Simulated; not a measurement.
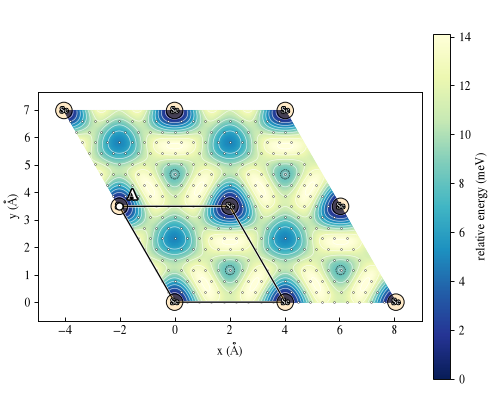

H on a two-dimensional sheet of InSe of the M2X2 type (4 atoms of substrate and one adsorbate in a 1 × 1 cell). 
- H is moved over the surface cell at a fixed height above a rigid substrate; the origin of the map has the adsorbate above Se3; the height is held at 2.20 Å.
- Places are given modulo a cell vector. The map is drawn in real space over the plane of the surface.
- The scan uses a 9 × 9 grid; 19 points were computed and 62 follow by symmetry.
- Energies are in meV, from the lowest grid point.
- With one adsorbate in each 1 × 1 cell, its nearest image is 4.0 Å away, so neighbouring adsorbates interact. At a fixed height the lowest place need not be the adsorption site.
- These are results of DFT PBE+D3(BJ), scalar-relativistic, plane waves, PAW, not measurements. Settings: cutoff 420 eV, k-mesh 9×9×1, gaussian smearing 0.05 eV, spin-polarised.

Drawn: a smooth colour map with a few white contour lines, dots at the grid points, labelled circles for the atoms of the top layer and small ones for the second layer, the outline of one cell of the 2 × 2 shown, the point A. Between grid points the surface is interpolated.

> Find the lowest pass out of the well at A.

The easiest path leads from the well at the top site over a surface Se atom, (0/9, 0/9) of the cell vectors to the well at a threefold hollow, (3/9, 6/9) of the cell vectors, about 4.9 meV higher. Its highest point lies about 11 meV above the bottom of the first well on the interpolated surface, at about (0.18, 0.82) of the cell vectors. Seen from the upper well the barrier is about 5.6 meV. This is the barrier on the constrained surface; relaxing the other coordinates would change it.

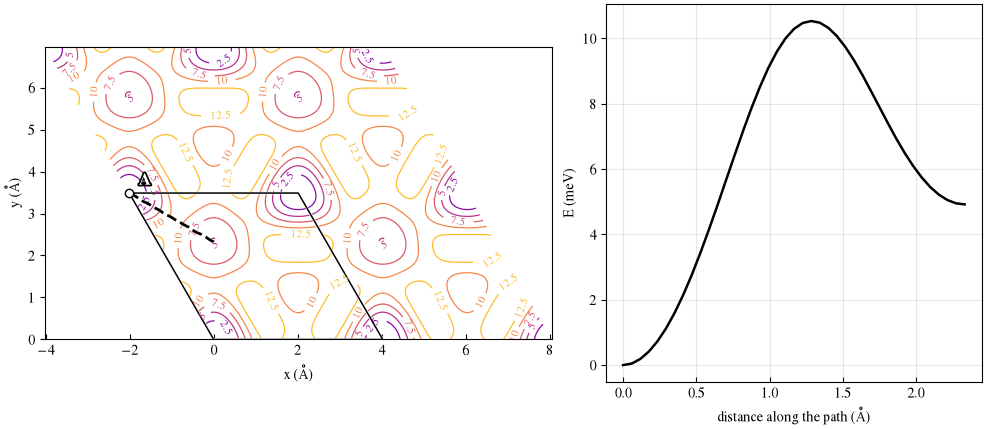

The picture shows contour lines labelled in meV, a line along the lowest path, the outline of one cell of the 2 × 2 shown, the energy along the path at the right. Between grid points the surface is interpolated.

PAW datasets: the set soft_1.

A run of the calculation behind this (5 atoms in its input) needed 33 min (wall time) on one thread of Arm Neoverse V2. The command was `dft run input.yaml --threads 1 --pin off --max-ram 3072MiB --backend cpu --events-out ev --progress --plain --runs-dir out`. The host was shared, and the program was a development build.
